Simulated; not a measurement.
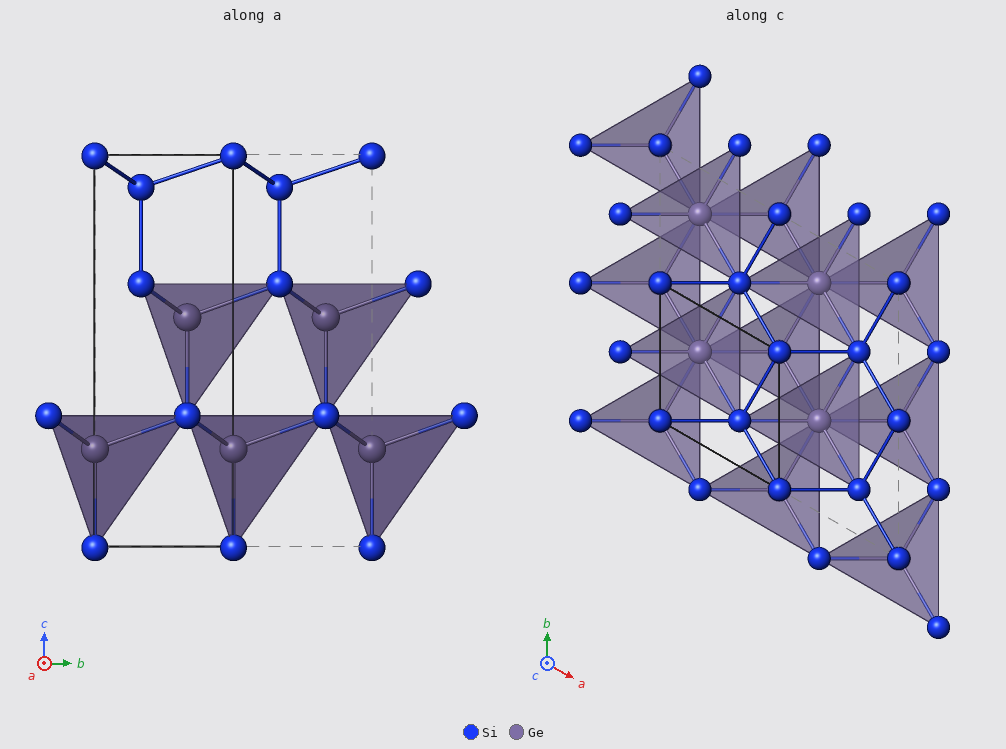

Structure drawing (polyhedral), viewed along the a axis and along the c axis. A 2×2×1 array of cells is drawn; the conventional unit cell has the solid edges. A few atoms beyond the faces are included.

Si2Ge, space group P3m1 (No. 156), a = 3.90 Å, b = 3.90 Å, c = 9.54 Å, α = 90.00°, β = 90.00°, γ = 120.00°.

Level of theory and settings: unnamed code, difference of finished runs, DFT, PBE0, plane waves, PAW, plane waves up to 420 eV.

What is the band gap, if any?

A semiconductor at this level, with a gap of 1.71 eV.

Its origin is a structure type filled with these elements by a generator (whether the compound takes this form wasn't checked). Earlier steps of the study, as a rule a relaxation of our own, may have changed the cell and positions, so they can lie some per cent off the listed ones. It went into a calculation with the program.
